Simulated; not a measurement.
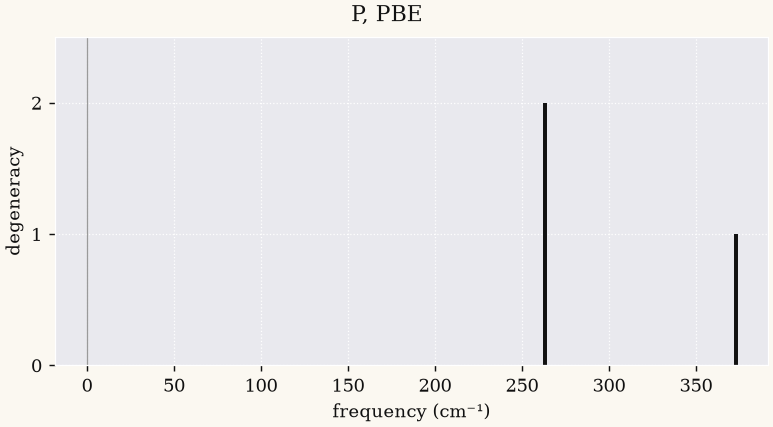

The plot gives the computed zone-centre optical phonon frequencies (the three acoustic modes are left out) for P, space group R-3m (No. 166).

Structure:
```cif
data_structure
_symmetry_space_group_name_H-M 'P 1'
_symmetry_Int_Tables_number 1
_cell_length_a 3.6708
_cell_length_b 3.6708
_cell_length_c 3.6708
_cell_angle_alpha 56.508
_cell_angle_beta 56.508
_cell_angle_gamma 56.508
_cell_volume 32.15
loop_
_atom_site_label
_atom_site_type_symbol
_atom_site_fract_x
_atom_site_fract_y
_atom_site_fract_z
_atom_site_occupancy
P1 P 0.27047 0.27047 0.27047 1
P2 P 0.72953 0.72953 0.72953 1
```

Computed with an electronic-structure code: harmonic phonon frequencies at the zone centre with atoms at rest in the given cell, without the long-range term of polar modes, the three translations left out, imaginary frequencies are negative; plane waves with PAW datasets, Γ-centred k mesh. Level: PBE, no spin polarisation.

| setting | value |
| --- | --- |
| wave cutoff | 420 eV |
| k mesh | 18×18×18 |
| occupations | Fermi–Dirac |
| smearing width | 0.15 eV |
| pressure | 0 GPa |
| phonon method | linear response |

**What do the frequencies say about stability?**

No frequency is imaginary, so the structure is stable to these displacements (zone-boundary modes weren't tested here).

**Where does the highest mode lie?**

The highest mode lies at 372.9 cm⁻¹.

Caveats: metal sensitive to the k mesh.

Time and hardware: the PBE phonon run behind this needed 2.1 min of wall time on one thread of Arm Neoverse V1, with a peak memory of 1.5 GiB. The command was `dft run input.yaml --threads 1 --pin off --max-ram 2560MiB --backend cpu --events-out ev --progress --plain --runs-dir out`. The host was shared, and the program was a development build.
